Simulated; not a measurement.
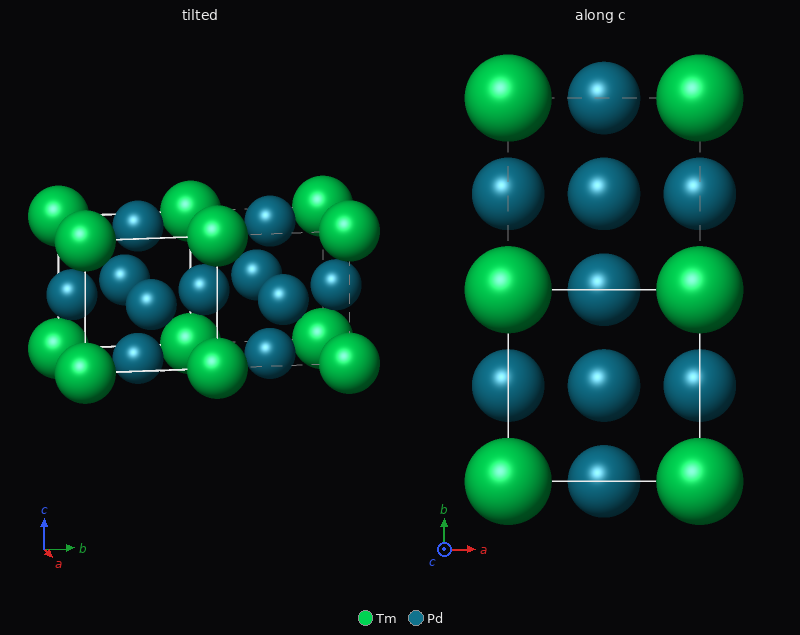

Shown here is a spheres-only view of the crystal, taken slightly off an axis and along the c axis. One conventional unit cell is drawn solid; the view covers 1×2×1 cells.

This is TmPd$_{3}$. It is primitive cubic, space group Pm-3m (No. 221). The prototype is Cu₃Au (L1₂) type. Cell content 1 Tm, 3 Pd; Z = 1. The Tm atoms are each bonded to twelve Pd in a cuboctahedral arrangement. About every Pd there are eight Pd and four Tm in a cuboctahedral arrangement.

The structure was taken from a structure type known for this compound. Earlier steps of the study, as a rule a relaxation of our own, may have changed the cell and positions, so they can lie some per cent off the listed ones. It went into a calculation with the program.

Run time: the PBEsol+U single point behind this (4 atoms in its input) took 5.5 s (wall time) on 4 threads of Arm Neoverse V2, with a peak memory of 0.5 GiB. The host was shared with other jobs. The program was a development build.
